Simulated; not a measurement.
TaAlO4

Input file:

```
crystal:
  lattice:
    - [6.3372455939, -1.9646229546, 0.0097825898]
    - [6.3372455939, 1.9646229546, 0.0097825898]
    - [-2.0355691887, 0.0, 6.3953719936]
  atoms:
    - { symbol: Ta, position: [0.1054094079, 0.1054094079, 0.7330100669] }
    - { symbol: Ta, position: [0.8945905921, 0.8945905921, 0.2669899331] }
    - { symbol: Al, position: [0.2006066597, 0.2006066597, 0.3186378104] }
    - { symbol: Al, position: [0.7993933403, 0.7993933403, 0.6813621896] }
    - { symbol: O, position: [0.1424141499, 0.1424141499, 0.0219638474] }
    - { symbol: O, position: [0.9446985617, 0.9446985617, 0.63964659] }
    - { symbol: O, position: [0.6414075106, 0.6414075106, 0.7050022056] }
    - { symbol: O, position: [0.8575858501, 0.8575858501, 0.9780361526] }
    - { symbol: O, position: [0.0553014383, 0.0553014383, 0.36035341] }
    - { symbol: O, position: [0.3585924894, 0.3585924894, 0.2949977944] }
    - { symbol: O, position: [0.2587195074, 0.2587195074, 0.6389457315] }
    - { symbol: O, position: [0.7412804926, 0.7412804926, 0.3610542685] }
basis:
  ecutwfc: 420
kpoints:
  mp_grid: { grid: [6, 6, 4] }
hamiltonian:
  xc: pbe
scf:
  occupations: { method: gaussian, width: 0.02 }
output:
  forces: true
  stress: true
  eigenvalues: true
  write_density: true
  write_potential: true
  elf: true
  volumetric_format: npy
relax:
  adjacent_minimum: "off"
  f_tol: 0.01
  max_steps: 30
  cell: { stress_tol: 0.1, fix: [volume] }
```

Launched as:

```sh
dft run input.yaml --threads 1 --pin off --max-ram 2560MiB --backend cpu --events-out ev --progress --plain --runs-dir out
```

Below, planes, directions and counts refer to the conventional cell (a = 12.68 Å, b = 3.93 Å, c = 6.71 Å, α = 90.00°, β = 107.51°, γ = 90.00°).

The fields are those of the relaxed geometry.

Space group C2/m; a generated structure, not necessarily the stable one; changed on purpose from its base cell (volume × 1.10, shape and atoms relaxed); computed pressure about −14 GPa in this cell.

The calculation used DFT PBE, scalar-relativistic, plane waves, PAW.

### What can the converged valence pseudo-density and electron localisation function tell about the bonding?

Al–O (2.03 Å): the density is about 0.45 e/Å³ at the midpoint; the ELF peaks at about 0.85 in the valence shell of O, 0.7 Å from its nucleus, and is about 0.75 at the midpoint.

### Metal or insulator at this level of theory?

It is gapped, with a Kohn–Sham gap of 4.1 eV at the computed k-points, an upper bound to the gap of this method.

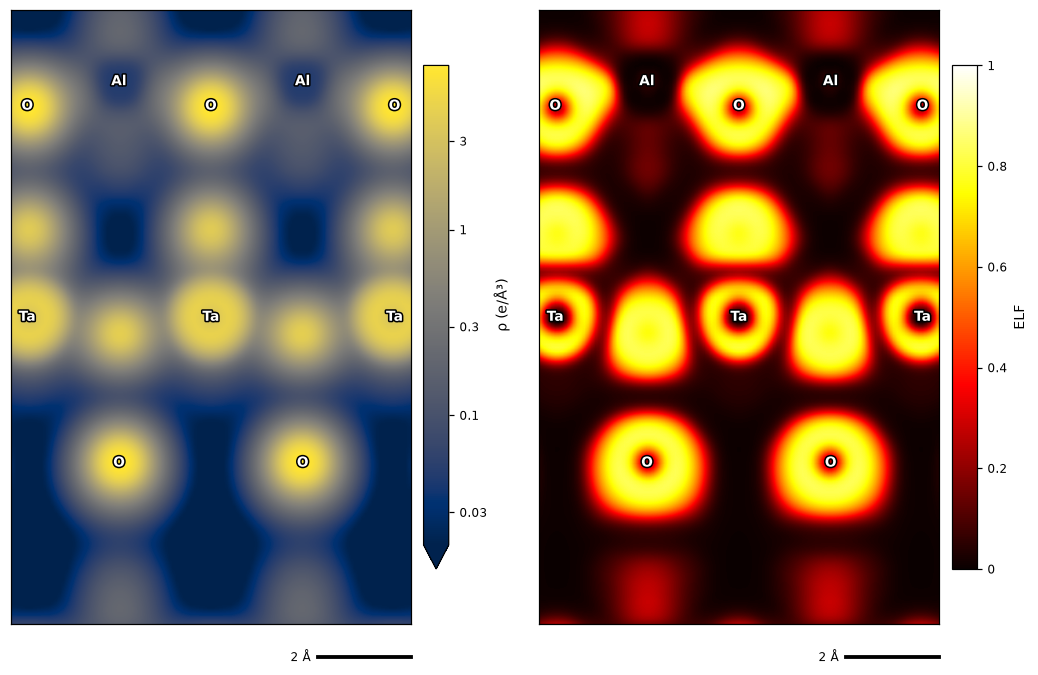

Computed valence pseudo-density and electron localisation function on the (101̄) plane of the conventional cell, in this order. Atoms just off the plane (O, 0.4 Å away) can leave unmarked features too.

The PBE fixed-volume relaxation behind this (12 atoms in its input) took 2.1 min of wall time on one thread of Intel Xeon Platinum 8488C (Sapphire Rapids), with a peak memory of 0.65 GiB. The host was shared, and the program was a development build.
